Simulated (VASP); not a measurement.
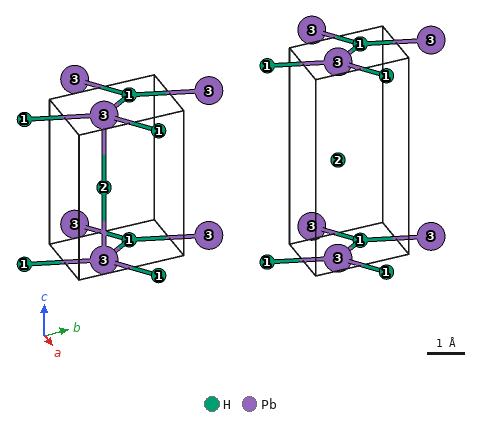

Two geometries of a crystal of H$_{2}$Pb (a generated structure, set up in P-6m2), drawn at one scale. One is the start of a relaxation, the other its converged end. Style: ball-and-stick. Shown: the cell of the calculation, from a free direction.

These are results of VASP, Kohn-Sham DFT of a periodic cell, TPSS, VASP PAW PBE potentials, recommended, not measurements. Set-up: plane-wave cutoff 600 eV; k-point mesh 9 × 9 × 5; occupations gaussian; smearing width 0.05 eV; no spin polarisation.

Which of the two is the end point?

Answer. The left one is the relaxed one. The run lets cell and atoms move. The energy falls by 522 meV per atom in 16 geometry steps. All forces vanish by symmetry, so only the cell relaxes. The pressure goes from 3.67 to 0.00 GPa. No atom moves by more than 0.005 Å relative to the cell. Cell: a = b 3.427 → 3.858 Å (+12.6 %), c 5.557 → 4.100 Å (−26.2 %). Volume −6.5 %. Near-neighbour distances that change, for instance: H2–Pb3 2.779 → 2.050 Å, H1–Pb3 1.979 → 2.227 Å. New near contacts form: H2–Pb3 (2.78 → 2.05 Å). The space group stays P-6m2 (No. 187).

The TPSS cell relaxation behind this (3 atoms in its input) took 12 min on one MPI rank of Intel Xeon 6975P-C (Granite Rapids). The command was `mpirun -np 1 vasp_std > vasp.out`. The host was shared, so the time is rough.
